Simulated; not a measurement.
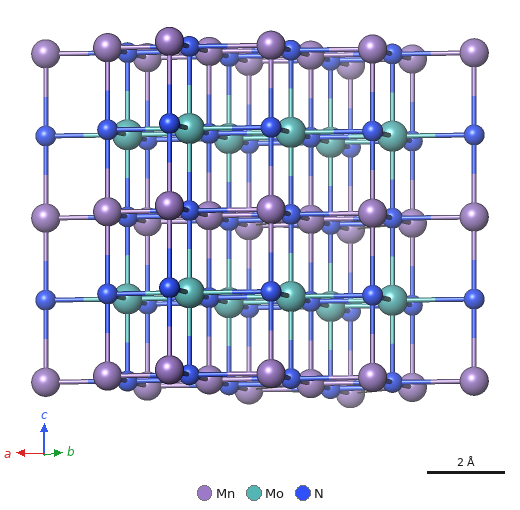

This is the input geometry for a relaxation of solid MnMoN₂ (a generated structure, set up in P4/mmm) (coarse preliminary run). A ball-and-stick model of the cell of the calculation, repeated 3 × 2 × 2 with one cell outlined, seen from a free direction.

Method: DFT PBE, scalar-relativistic, plane waves, PAW.

Input file:
```yaml
crystal:
  lattice:
    - [3.11151869, 0.0, 0.0]
    - [0.0, 3.11151869, 0.0]
    - [0.0, 0.0, 4.30394563]
  atoms:
    - { symbol: Mn, position: [0.0, 0.0, 0.0], spin: 4.0 }
    - { symbol: Mo, position: [0.5, 0.5, 0.5], spin: 1.0 }
    - { symbol: "N", position: [0.0, 0.0, 0.5] }
    - { symbol: "N", position: [0.5, 0.5, 0.0] }
basis:
  ecutwfc: 420
kpoints:
  mp_grid: { grid: [6, 6, 4] }
hamiltonian:
  xc: pbe
scf:
  occupations: { method: gaussian, width: 0.1 }
  lower_state_search: "off"
output:
  forces: true
  stress: true
  eigenvalues: true
  populations: true
magnetization:
  spin_polarized: true
relax:
  adjacent_minimum: "off"
  f_tol: 0.04
  max_steps: 70
  cell: { stress_tol: 0.4 }
```

Run as
```bash
dft run input.yaml --threads 1 --pin off --max-ram 2560MiB --backend cpu --events-out ev --progress --plain --runs-dir out
```

Question: Predict the outcome.

Answer: Over 4 accepted moves (6 points after the start) the energy falls by 36.1 meV per atom. All forces vanish by symmetry, so only the cell relaxes. The pressure goes from −14.75 to −0.16 GPa. The line search rejected the trial step at point 4 of the run, counted from 0. At 1 point the geometry stayed and the basis and grid were re-selected for the new cell (energy shift of 1.6 meV per atom at most each time). No atom moves by more than 0.005 Å relative to the cell. The volume changes by −6.8 %, with a = b 3.112 → 3.053 Å (−1.9 %), c 4.304 → 4.167 Å (−3.2 %). Among the contacts that change: Mn1–N3 2.152 → 2.084 Å, Mo2–N4 2.152 → 2.084 Å, Mo2–Mo2 3.112 → 3.053 Å, Mo2–N3 2.200 → 2.159 Å. The space group stays P4/mmm (No. 123). Cost: 16 s on 1 thread of AMD EPYC 9R45 96-Core Processor (Zen 5), with other jobs on the host, peak memory 0.41 GiB.

The structure at the end:

```
CELL_PARAMETERS angstrom
3.05265 0.00000 0.00000
0.00000 3.05265 0.00000
0.00000 0.00000 4.16731
ATOMIC_POSITIONS crystal
Mn 0.00000 0.00000 0.00000
Mo 0.50000 0.50000 0.50000
N 0.00000 0.00000 0.50000
N 0.50000 0.50000 0.00000
```

The end point in the same view:

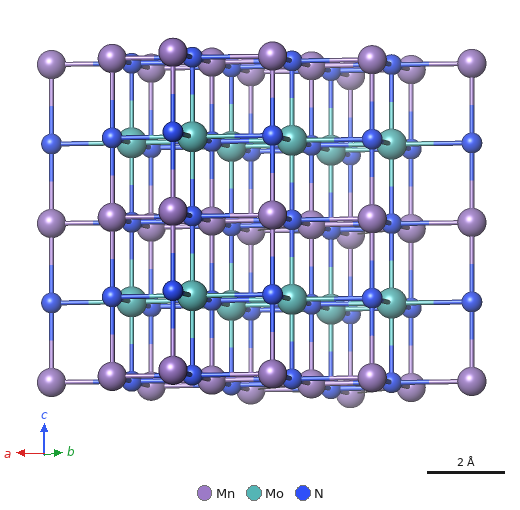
